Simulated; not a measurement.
Input

```
crystal:
  lattice:
    - [5.567957175, 0.0, 0.0]
    - [0.0, 5.567957175, 0.0]
    - [0.0, 0.0, 5.567957175]
  atoms:
    - { symbol: Cd, position: [0.789331268, 0.789331268, 0.210668732] }
    - { symbol: Cd, position: [0.789331268, 0.210668732, 0.789331268] }
    - { symbol: Cd, position: [0.210668732, 0.789331268, 0.789331268] }
    - { symbol: Cd, position: [0.210668732, 0.210668732, 0.210668732] }
    - { symbol: S, position: [0.5, 0.0, 0.5] }
    - { symbol: S, position: [0.0, 0.5, 0.5] }
    - { symbol: S, position: [0.5, 0.5, 0.0] }
basis:
  ecutwfc: 420
kpoints:
  mp_grid: { grid: [6, 6, 6] }
hamiltonian:
  xc: pbe
scf:
  occupations: { method: gaussian, width: 0.02 }
output:
  forces: true
  stress: true
  eigenvalues: true
  write_density: true
  write_potential: true
  elf: true
  volumetric_format: npy
relax:
  adjacent_minimum: "off"
  f_tol: 0.01
  max_steps: 80
  cell: { stress_tol: 0.05 }
```

Command:

```sh
dft run input.yaml --threads 1 --pin off --max-ram 2560MiB --backend cpu --events-out ev --progress --plain --runs-dir out
```

Below, planes, directions and counts refer to the conventional cell (a = 5.58 Å, b = 5.58 Å, c = 5.58 Å, α = 90.00°, β = 90.00°, γ = 90.00°).

The fields are those of the run's last geometry, not of the input's.

Space group P-43m; a generated structure, not necessarily the stable one.

These are results of DFT PBE, scalar-relativistic, plane waves, PAW, not measurements.

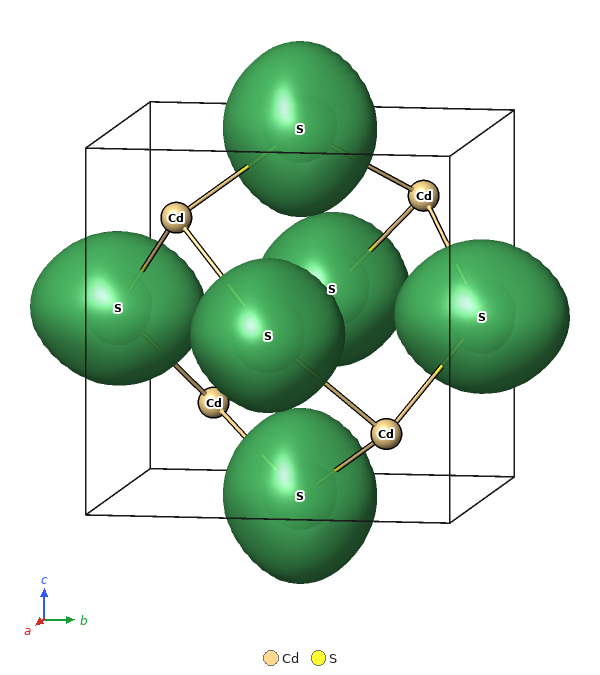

Cd₄S₃. Isosurface of the ELF at 0.7 (green), seen slightly off an axis. Only the valence region is drawn (cores and ρ < 0.01 e/Å³ removed). Sticks mark near contacts.

Q: Identify the bonds, lone pairs and shells in this picture.

A: At this value the surface marks out three regions wrapped around S (the valence shell of each), counted in one cell of 7 atoms. Any copies at cell faces, edges or corners count once.

Values along some short contacts:
Cd–S (2.56 Å): the ELF peaks at about 0.90 in the valence shell of S, 0.8 Å from its nucleus, and is about 0.30 at the midpoint.

Q: Does the calculation make it a metal, or give it a gap?

A: It is gapped, with a Kohn–Sham gap of 0.60 eV on the k-point mesh, an upper bound to the gap of this method.

Run time: the PBE cell relaxation behind this (7 atoms in its input) needed 72 s (wall time) on one thread of Arm Neoverse V2, with a peak memory of 0.45 GiB. The host was shared with other jobs. The program was a development build.
